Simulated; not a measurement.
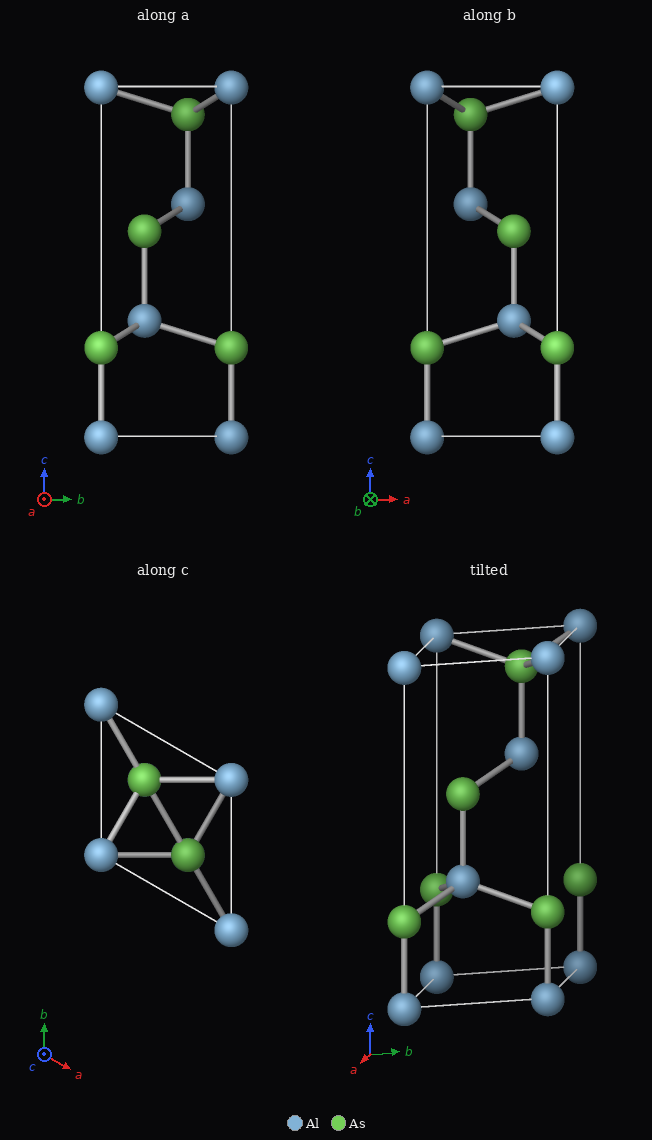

View along the a axis, along the b axis, along the c axis and slightly off an axis, drawn as a ball-and-stick model. The conventional unit cell is outlined; an atom on or near a face, edge or corner is repeated at each equivalent position.

Lattice parameters: a = 4.0148 Å, b = 4.0148 Å, c = 9.3426 Å, α = 90.000°, β = 90.000°, γ = 120.000°.

Turn the picture into a CIF in P1 with every atom of the cell, with free fractional coordinates to two decimals.

Answer.
```cif
data_structure
_symmetry_space_group_name_H-M 'P 1'
_symmetry_Int_Tables_number 1
_cell_length_a 4.0148
_cell_length_b 4.0148
_cell_length_c 9.3426
_cell_angle_alpha 90.000
_cell_angle_beta 90.000
_cell_angle_gamma 120.000
_cell_volume 130.42
loop_
_atom_site_label
_atom_site_type_symbol
_atom_site_fract_x
_atom_site_fract_y
_atom_site_fract_z
_atom_site_occupancy
Al1 Al 0.3333 0.6667 0.66 1
As1 As 0.3333 0.6667 0.92 1
Al2 Al 0.00 0.00 0.00 1
As2 As 0.00 0.00 0.25 1
Al3 Al 0.6667 0.3333 0.33 1
As3 As 0.6667 0.3333 0.59 1
```

The model was built from a structure type filled with these elements by a generator (whether the compound takes this form wasn't checked). The cell was then strained or its atoms displaced on purpose. It went into a calculation with the program.

At this level of theory the cell isn't at rest (compressed, at 5 GPa), so its distances can differ from those at equilibrium, the more so the softer the solid.

Timing: the HSE06 single point behind this (2 atoms in its input) took 56 s (wall time) on 2 threads of Intel Xeon Platinum 8559C (Emerald Rapids). Launch command: `dft run input.yaml --threads 2 --pin off --max-ram 2211MiB --backend cpu --events-out ev --progress --plain --runs-dir out`. The host was shared, and the program was a development build.
